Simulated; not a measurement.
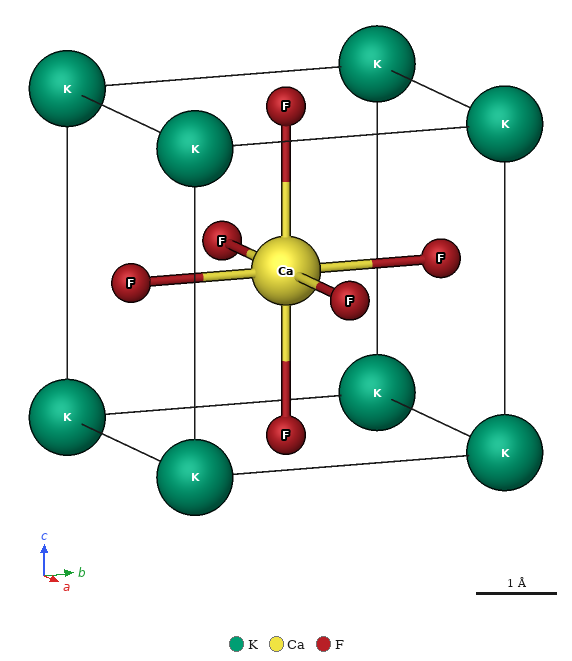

Phonons of solid KCaF3 (a generated structure) at a fixed volume, space group Pm-3m (No. 221), at the zone centre. Style: ball-and-stick. Shown: the cell of the calculation, slightly off an axis. Only the shorter bonds are drawn.

Computed with DFT PBEsol, scalar-relativistic, plane waves, PAW.

Input
```yaml
crystal:
  lattice:
    - [4.2023, 0.0, 0.0]
    - [0.0, 4.2023, 0.0]
    - [0.0, 0.0, 4.2023]
  atoms:
    - { symbol: K, position: [0.0, 0.0, 0.0] }
    - { symbol: Ca, position: [0.5, 0.5, 0.5] }
    - { symbol: F, position: [0.5, 0.5, 0.0] }
    - { symbol: F, position: [0.5, 0.0, 0.5] }
    - { symbol: F, position: [0.0, 0.5, 0.5] }
basis:
  ecutwfc: 420
kpoints:
  mp_grid: { grid: [6, 6, 6] }
hamiltonian:
  xc: pbesol
scf:
  occupations: { method: fixed }
output:
  eigenvalues: true
phonons:
  method: dfpt
  dielectric: true
  rigid_motions: translations
  eigenvectors: true
```

Run as
```bash
dft run input.yaml --threads 1 --pin off --max-ram 2560MiB --backend cpu --events-out ev --progress --plain --runs-dir out
```

Frequencies are those without the non-analytic (LO–TO) term.

List the optical modes.

Answer. The calculation's cell holds 5 atoms, so there are 12 optical modes, in 4 levels. The optical modes span T₂u + 3T₁u. One level is unstable (imaginary frequency).

```tsv
level	symmetry	frequency (cm⁻¹)	activity
1	T₂u	66i	silent
2	T₁u	20	infrared-active
3	T₁u	146	infrared-active
4	T₁u	572	infrared-active
```

The modes drawn as arrows (one member of each degenerate set):

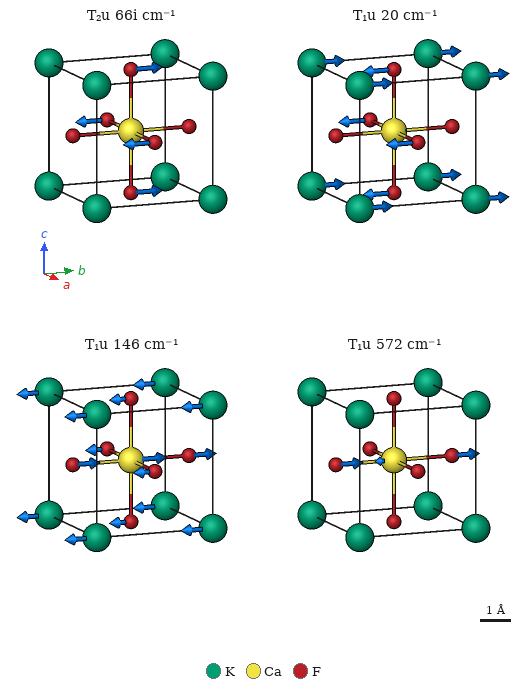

Timing: the PBEsol phonon run behind this needed 3.1 min of wall time on one thread of Intel Xeon at 2.5 GHz (Skylake/Cascade Lake), with a peak memory of 0.84 GiB. The host was shared with other jobs. The program was a development build.
